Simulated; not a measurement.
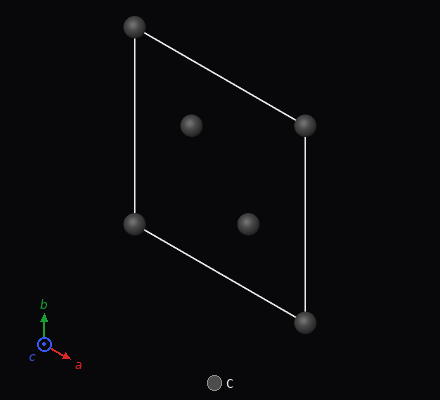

The structure, seen along [001]; the drawing may span several cells.

Structure (in its standard cell), coordinates from a relaxation with DFT, RPBE, plane waves (420 eV) with PAW, scalar-relativistic; the starting structure was generated, so it need not be a known form of this composition:

```xyz
3
Lattice="7.3698 0.0000 0.0000 -3.6849 6.3824 0.0000 0.0000 0.0000 1.2886" Properties=species:S:1:pos:R:3 pbc="T T T"
C     0.0000    0.0000    0.0000
C     0.0000    4.2550    0.6443
C     3.6849    2.1275    0.6443
```

> What does the kinematic electron diffraction pattern along [001] look like at 200 kV (B = 0.3 Å²)?

The spots form a hexagonal net with both shortest vectors at d = 3.68 Å, 60.0° apart. They are 2 -1 0 and 1 1 0. The pattern has symmetry 6mm. Reflections such as 0 1 0, 1 -1 0, 1 0 0 are allowed by the space group alone, but for these atoms absent or too weak to see.

Strongest reflections with d > 1.13 Å, one of each family (|F|² from tabulated Gaussian fits of the electron scattering factors, times a small damping for the curvature of the Ewald sphere):

```
   hkl  d (Å)  I (strongest = 100)
2 -1 0  3.685                  100
 3 0 0  2.127                   42
4 -2 0  1.842                   30
5 -1 0  1.393                   13
6 -3 0  1.228                    9
```

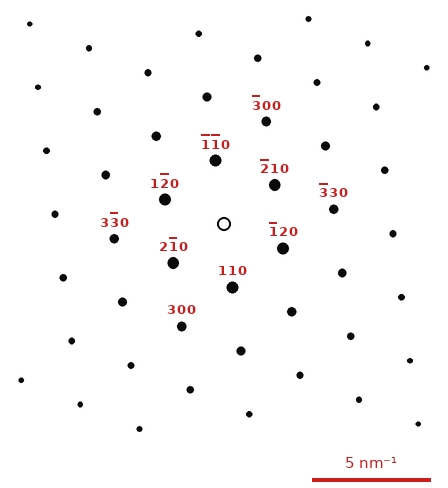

Calculated pattern, seen from the source side with [001] pointing towards the source.

The RPBE relaxation behind this (3 atoms in its input) needed 30 s on 2 threads of AMD EPYC 9R45 (Zen 5). Launch command: `dft run input.yaml --threads 2 --pin off --max-ram 5120MiB --backend cpu --events-out ev --progress --plain --runs-dir out`. The host was shared with other jobs. The program was a development build.
